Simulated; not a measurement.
## Geometry relaxation of Zn$_{3}$O$_{4}$ (part 3 of 3)

The same run, continued: Zn$_{3}$O$_{4}$ (P6/mmm, 7 atoms in the cell); DFT PBE, scalar-relativistic, plane waves, PAW, spin-polarised; cutoff 420 eV, 6×6×4 k-mesh, Gaussian smearing of 0.1 eV, collinear spins. The structure was made by a generator, so it may or may not be a known phase.

Geometry of the input (Å; fractional positions):
```
4.8298  0.0000  0.0000
-2.4149  4.1827  0.0000
0.0000  0.0000  4.7945
Zn 0.0000  0.5000  0.0000
Zn 0.5000  0.0000  0.0000
Zn 0.5000  0.5000  0.0000
O  0.0000  0.0000  0.2603
O  0.0000  0.0000  0.7397
O  0.3333  0.6667  0.5000
O  0.6667  0.3333  0.5000
```

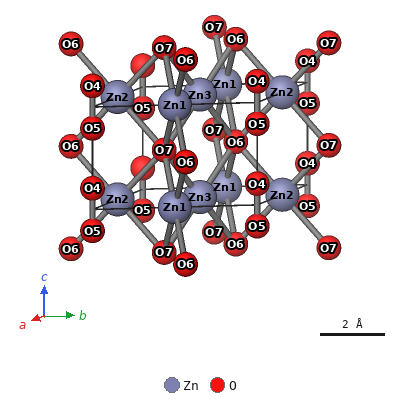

Figure 1. The geometry at step 9 of the log (ball-and-stick view of the cell of the calculation, seen slightly off an axis; bonded neighbours outside the cell are drawn too; atoms are numbered from 1 in the order of the input).

## Output, continued
```
  k-point 2 ↑: bands = ["-15.1412", "-10.3097", "-10.0574", "-7.7769", "-1.0647", "0.5880", "0.5880", "0.6164", "0.6164", "1.0477", "1.2424", "1.2424", "1.2540", "1.2540", "1.2944", "1.5786", "1.5836", "1.6019", "1.6019", "1.9312", "2.0922", "2.6198", "2.6198", "3.5760", "3.5760", "5.4181", "5.7534", "5.7534", "7.1250", "7.1250", "10.1213", "10.1213", "10.6828", "12.2794", "12.7387", "12.7387", "14.0446", "15.2476", "17.0873"]
  k-point 20 ↓: bands = ["-15.1360", "-10.1764", "-10.1764", "-7.8121", "-0.1557", "-0.1557", "0.7419", "0.7855", "0.7855", "0.8948", "0.9152", "0.9152", "0.9253", "1.2420", "1.2452", "1.2452", "1.3326", "1.3326", "1.5271", "1.8539", "1.8539", "3.5486", "3.5486", "3.6824", "4.6151", "4.6151", "5.3098", "5.9897", "7.0208", "7.0208", "8.4101", "10.8186", "10.8186", "13.9713", "14.3854", "14.3854", "14.8951", "14.8951", "15.8870"]
--- Relaxed structure (14 steps of the walk, 14 accepted, 2 SCFs on fresh bases) ---
  F+E_penalty+E_count = -12218.79673876 eV   max|allowed force component| = 1.275e-2 eV/Å   (the final SCF, on the basis selected at the relaxed cell)
  cell:  # Å, volume = 82.3022 Å³
    - [5.436617128755382, 3.2494354248914244e-9, 0.0]
    - [-2.7183085671917855, 4.708248542527058, 0.0]
    - [0.0, 0.0, 3.2153151778412865]
  atoms:
    - { symbol: Zn, position: [5.551115123125783e-17, 0.5, -2.584390367355559e-19] }
    - { symbol: Zn, position: [0.49999999999999994, 5.169878828456423e-26, -2.584390367355559e-19] }
    - { symbol: Zn, position: [0.5, 0.5, -2.584390367355559e-19] }
    - { symbol: O, position: [-5.020378658144305e-34, -6.8916308817010116e-34, 0.2077853078591553] }
    - { symbol: O, position: [-2.6544575885443126e-34, 5.329399984415023e-34, 0.7922146921408447] }
    - { symbol: O, position: [0.33333333333333337, 0.6666666666666666, 0.5] }
    - { symbol: O, position: [0.6666666666666667, 0.3333333333333333, 0.5] }
--- Löwdin populations: 7 sites ---
  site symbol       q [e]    m [muB]
     0     Zn     10.8057     0.0000
     1     Zn     10.8057     0.0000
     2     Zn     10.8057     0.0000
     3      O      6.3658    -0.0000
     4      O      6.3658    -0.0000
     5      O      7.1417     0.0000
     6      O      7.1417     0.0000
  spilling = 0.009466 (of n_electrons = 60.000000)
```

## File populations.tsv
```
# site	symbol	l	j	q_up	q_dn
# orbitals = lowdin
# n_electrons = 60.000000
# spilling = 0.009466
0	Zn	0_4S	-	0.413288	0.413288
0	Zn	2_3D	-	4.989547	4.989547
1	Zn	0_4S	-	0.413288	0.413288
1	Zn	2_3D	-	4.989547	4.989547
2	Zn	0_4S	-	0.413288	0.413288
2	Zn	2_3D	-	4.989547	4.989547
3	O	0_2S	-	0.928766	0.928766
3	O	1_2P	-	2.254155	2.254155
4	O	0_2S	-	0.928766	0.928766
4	O	1_2P	-	2.254155	2.254155
5	O	0_2S	-	0.979042	0.979042
5	O	1_2P	-	2.591792	2.591792
6	O	0_2S	-	0.979042	0.979042
6	O	1_2P	-	2.591792	2.591792
```

## Trajectory as extended XYZ (Å, eV, eV/Å), 16 frames, from step=1 to step=16
```
7
Lattice="4.8298 0.0000 0.0000 -2.4149 4.1827 0.0000 0.0000 0.0000 4.7945" Properties=species:S:1:pos:R:3:forces:R:3 step=1 energy=-12211.14956 pressure_GPa=-7.92
Zn   -1.2075    2.0914    0.0000    0.0000   0.0000   0.0000
Zn    2.4149    0.0000    0.0000    0.0000   0.0000   0.0000
Zn    1.2075    2.0914    0.0000    0.0000   0.0000   0.0000
O     0.0000    0.0000    1.2482    0.0000   0.0000  -0.7594
O     0.0000    0.0000    3.5463    0.0000   0.0000   0.7594
O     0.0000    2.7885    2.3973    0.0000   0.0000   0.0000
O     2.4149    1.3942    2.3973    0.0000   0.0000   0.0000
7
Lattice="4.8258 0.0000 0.0000 -2.4129 4.1792 0.0000 0.0000 0.0000 4.5608" Properties=species:S:1:pos:R:3:forces:R:3 step=2 energy=-12212.11798 pressure_GPa=-9.72
Zn   -1.2064    2.0896    0.0000    0.0000   0.0000   0.0000
Zn    2.4129    0.0000    0.0000    0.0000   0.0000   0.0000
Zn    1.2064    2.0896    0.0000    0.0000   0.0000   0.0000
O     0.0000    0.0000    1.1395    0.0000   0.0000  -0.6890
O     0.0000    0.0000    3.4213    0.0000   0.0000   0.6890
O     0.0000    2.7861    2.2804    0.0000   0.0000   0.0000
O     2.4129    1.3931    2.2804    0.0000   0.0000   0.0000
7
Lattice="4.8226 0.0000 0.0000 -2.4113 4.1765 0.0000 0.0000 0.0000 4.3268" Properties=species:S:1:pos:R:3:forces:R:3 step=3 energy=-12213.04523 pressure_GPa=-9.02
Zn   -1.2057    2.0883    0.0000    0.0000   0.0000   0.0000
Zn    2.4113    0.0000    0.0000    0.0000   0.0000   0.0000
Zn    1.2057    2.0883    0.0000    0.0000   0.0000   0.0000
O     0.0000    0.0000    1.0432    0.0000   0.0000  -0.6618
O     0.0000    0.0000    3.2836    0.0000   0.0000   0.6618
O     0.0000    2.7843    2.1634    0.0000   0.0000   0.0000
O     2.4113    1.3922    2.1634    0.0000   0.0000   0.0000
7
Lattice="4.8430 0.0000 0.0000 -2.4215 4.1942 0.0000 0.0000 0.0000 4.0919" Properties=species:S:1:pos:R:3:forces:R:3 step=4 energy=-12214.05388 pressure_GPa=-8.06
Zn   -1.2108    2.0971    0.0000    0.0000   0.0000   0.0000
Zn    2.4215    0.0000    0.0000    0.0000   0.0000   0.0000
Zn    1.2108    2.0971    0.0000    0.0000   0.0000   0.0000
O     0.0000    0.0000    0.9775    0.0000   0.0000  -1.2548
O     0.0000    0.0000    3.1144    0.0000   0.0000   1.2548
O     0.0000    2.7961    2.0459    0.0000   0.0000   0.0000
O     2.4215    1.3981    2.0459    0.0000   0.0000   0.0000
7
Lattice="4.8710 0.0000 0.0000 -2.4355 4.2184 0.0000 0.0000 0.0000 3.8591" Properties=species:S:1:pos:R:3:forces:R:3 step=5 energy=-12215.33882 pressure_GPa=-6.61
Zn   -1.2177    2.1092    0.0000    0.0000   0.0000   0.0000
Zn    2.4355    0.0000    0.0000    0.0000   0.0000   0.0000
Zn    1.2177    2.1092    0.0000    0.0000   0.0000   0.0000
O     0.0000    0.0000    0.8954    0.0000   0.0000  -3.1929
O     0.0000    0.0000    2.9637    0.0000   0.0000   3.1929
O     0.0000    2.8122    1.9295    0.0000   0.0000   0.0000
O     2.4355    1.4061    1.9295    0.0000   0.0000   0.0000
7
Lattice="4.9166 0.0000 0.0000 -2.4583 4.2579 0.0000 0.0000 0.0000 3.6276" Properties=species:S:1:pos:R:3:forces:R:3 step=6 energy=-12217.03592 pressure_GPa=-2.09
Zn   -1.2291    2.1289    0.0000    0.0000   0.0000   0.0000
Zn    2.4583    0.0000    0.0000    0.0000   0.0000   0.0000
Zn    1.2291    2.1289    0.0000    0.0000   0.0000   0.0000
O     0.0000    0.0000    0.7881    0.0000   0.0000  -2.2329
O     0.0000    0.0000    2.8395    0.0000   0.0000   2.2329
O     0.0000    2.8386    1.8138    0.0000   0.0000   0.0000
O     2.4583    1.4193    1.8138    0.0000   0.0000   0.0000
7
Lattice="5.0008 0.0000 0.0000 -2.5004 4.3308 0.0000 0.0000 0.0000 3.3940" Properties=species:S:1:pos:R:3:forces:R:3 step=7 energy=-12218.13316 pressure_GPa=5.99
Zn   -1.2502    2.1654    0.0000    0.0000   0.0000   0.0000
Zn    2.5004    0.0000    0.0000    0.0000   0.0000   0.0000
Zn    1.2502    2.1654    0.0000    0.0000   0.0000   0.0000
O     0.0000    0.0000    0.7016    0.0000   0.0000   0.4211
O     0.0000    0.0000    2.6923    0.0000   0.0000  -0.4211
O     0.0000    2.8872    1.6970    0.0000   0.0000   0.0000
O     2.5004    1.4436    1.6970    0.0000   0.0000   0.0000
7
Lattice="5.2247 0.0000 0.0000 -2.6124 4.5247 0.0000 0.0000 0.0000 3.1805" Properties=species:S:1:pos:R:3:forces:R:3 step=8 energy=-12218.52850 pressure_GPa=7.18
Zn   -1.3062    2.2624    0.0000    0.0000   0.0000   0.0000
Zn    2.6124    0.0000    0.0000    0.0000   0.0000   0.0000
Zn    1.3062    2.2624    0.0000    0.0000   0.0000   0.0000
O     0.0000    0.0000    0.6896    0.0000   0.0000  -1.0761
O     0.0000    0.0000    2.4909    0.0000   0.0000   1.0761
O     0.0000    3.0165    1.5902    0.0000   0.0000   0.0000
O     2.6124    1.5082    1.5902    0.0000   0.0000   0.0000
7
Lattice="5.3294 0.0000 0.0000 -2.6647 4.6154 0.0000 0.0000 0.0000 3.2588" Properties=species:S:1:pos:R:3:forces:R:3 step=9 energy=-12218.62673 pressure_GPa=-0.70
Zn   -1.3323    2.3077    0.0000    0.0000   0.0000   0.0000
Zn    2.6647    0.0000    0.0000    0.0000   0.0000   0.0000
Zn    1.3323    2.3077    0.0000    0.0000   0.0000   0.0000
O     0.0000    0.0000    0.6748    0.0000   0.0000   0.2088
O     0.0000    0.0000    2.5840    0.0000   0.0000  -0.2088
O     0.0000    3.0769    1.6294    0.0000   0.0000   0.0000
O     2.6647    1.5385    1.6294    0.0000   0.0000   0.0000
7
Lattice="5.3323 0.0000 0.0000 -2.6661 4.6179 0.0000 0.0000 0.0000 3.2422" Properties=species:S:1:pos:R:3:forces:R:3 step=10 energy=-12218.63231 pressure_GPa=-0.12
Zn   -1.3331    2.3089    0.0000    0.0000   0.0000   0.0000
Zn    2.6661    0.0000    0.0000    0.0000   0.0000   0.0000
Zn    1.3331    2.3089    0.0000    0.0000   0.0000   0.0000
O     0.0000    0.0000    0.6759    0.0000   0.0000  -0.0058
O     0.0000    0.0000    2.5663    0.0000   0.0000   0.0058
O     0.0000    3.0786    1.6211    0.0000   0.0000   0.0000
O     2.6661    1.5393    1.6211    0.0000   0.0000   0.0000
7
Lattice="5.3371 0.0000 0.0000 -2.6686 4.6221 0.0000 0.0000 0.0000 3.2365" Properties=species:S:1:pos:R:3:forces:R:3 step=11 energy=-12218.63241 pressure_GPa=0.06
Zn   -1.3343    2.3110    0.0000    0.0000   0.0000   0.0000
Zn    2.6686    0.0000    0.0000    0.0000   0.0000   0.0000
Zn    1.3343    2.3110    0.0000    0.0000   0.0000   0.0000
O     0.0000    0.0000    0.6743    0.0000   0.0000   0.0530
O     0.0000    0.0000    2.5622    0.0000   0.0000  -0.0530
O     0.0000    3.0814    1.6182    0.0000   0.0000   0.0000
O     2.6686    1.5407    1.6182    0.0000   0.0000   0.0000
7
Lattice="5.3357 0.0000 0.0000 -2.6679 4.6209 0.0000 0.0000 0.0000 3.2379" Properties=species:S:1:pos:R:3:forces:R:3 step=12 energy=-12218.63249 pressure_GPa=-0.01
Zn   -1.3339    2.3104    0.0000    0.0000   0.0000   0.0000
Zn    2.6679    0.0000    0.0000    0.0000   0.0000   0.0000
Zn    1.3339    2.3104    0.0000    0.0000   0.0000   0.0000
O     0.0000    0.0000    0.6753    0.0000   0.0000  -0.0066
O     0.0000    0.0000    2.5626    0.0000   0.0000   0.0066
O     0.0000    3.0806    1.6189    0.0000   0.0000   0.0000
O     2.6679    1.5403    1.6189    0.0000   0.0000   0.0000
7
Lattice="5.3357 0.0000 0.0000 -2.6679 4.6209 0.0000 0.0000 0.0000 3.2379" Properties=species:S:1:pos:R:3:forces:R:3 step=13 energy=-12218.76399 pressure_GPa=1.87
Zn   -1.3339    2.3104    0.0000    0.0000   0.0000   0.0000
Zn    2.6679    0.0000    0.0000    0.0000   0.0000   0.0000
Zn    1.3339    2.3104    0.0000    0.0000   0.0000   0.0000
O     0.0000    0.0000    0.6753    0.0000   0.0000  -0.0246
O     0.0000    0.0000    2.5626    0.0000   0.0000   0.0246
O     0.0000    3.0806    1.6189    0.0000   0.0000   0.0000
O     2.6679    1.5403    1.6189    0.0000   0.0000   0.0000
7
Lattice="5.4214 0.0000 0.0000 -2.7107 4.6950 0.0000 0.0000 0.0000 3.2189" Properties=species:S:1:pos:R:3:forces:R:3 step=14 energy=-12218.78234 pressure_GPa=0.22
Zn   -1.3553    2.3475    0.0000    0.0000   0.0000   0.0000
Zn    2.7107    0.0000    0.0000    0.0000   0.0000   0.0000
Zn    1.3553    2.3475    0.0000    0.0000   0.0000   0.0000
O     0.0000    0.0000    0.6698    0.0000   0.0000  -0.0448
O     0.0000    0.0000    2.5491    0.0000   0.0000   0.0448
O     0.0000    3.1300    1.6094    0.0000   0.0000   0.0000
O     2.7107    1.5650    1.6094    0.0000   0.0000   0.0000
7
Lattice="5.4366 0.0000 0.0000 -2.7183 4.7082 0.0000 0.0000 0.0000 3.2153" Properties=species:S:1:pos:R:3:forces:R:3 step=15 energy=-12218.78102 pressure_GPa=-0.02
Zn   -1.3592    2.3541    0.0000    0.0000   0.0000   0.0000
Zn    2.7183    0.0000    0.0000    0.0000   0.0000   0.0000
Zn    1.3592    2.3541    0.0000    0.0000   0.0000   0.0000
O     0.0000    0.0000    0.6681    0.0000   0.0000   0.0136
O     0.0000    0.0000    2.5472    0.0000   0.0000  -0.0136
O     0.0000    3.1388    1.6077    0.0000   0.0000   0.0000
O     2.7183    1.5694    1.6077    0.0000   0.0000   0.0000
7
Lattice="5.4366 0.0000 0.0000 -2.7183 4.7082 0.0000 0.0000 0.0000 3.2153" Properties=species:S:1:pos:R:3:forces:R:3 step=16 energy=-12218.79674 pressure_GPa=0.23
Zn   -1.3592    2.3541    0.0000    0.0000   0.0000   0.0000
Zn    2.7183    0.0000    0.0000    0.0000   0.0000   0.0000
Zn    1.3592    2.3541    0.0000    0.0000   0.0000   0.0000
O     0.0000    0.0000    0.6681    0.0000   0.0000   0.0127
O     0.0000    0.0000    2.5472    0.0000   0.0000  -0.0127
O     0.0000    3.1388    1.6077    0.0000   0.0000   0.0000
O     2.7183    1.5694    1.6077    0.0000   0.0000   0.0000
```

## Results in brief

- outcome: converged
- space group (tolerance 0.01 Å): P6/mmm (191)
- electrons treated: 60
- free energy: −12218.7967 eV
- Fermi energy: 8.672 eV
- gap on the k-point mesh: none (metallic)
- net moment of the cell: 0.00 μB
- integrated absolute moment: 0.00 μB
- pressure: 0.23 GPa
- final volume: 82.30 Å³
- largest force (length of the vector) at the end: 0.013 eV/Å
- final cell: a = 5.437 Å, b = 5.437 Å, c = 3.215 Å, α = 90.00°, β = 90.00°, γ = 120.00°
- hardware: 1 thread of Arm Neoverse V1, 24 GiB of memory available, shared host
- wall time: 4.5 min
- peak memory: 0.44 GiB

Warnings of the run: starting moments were lost or changed.
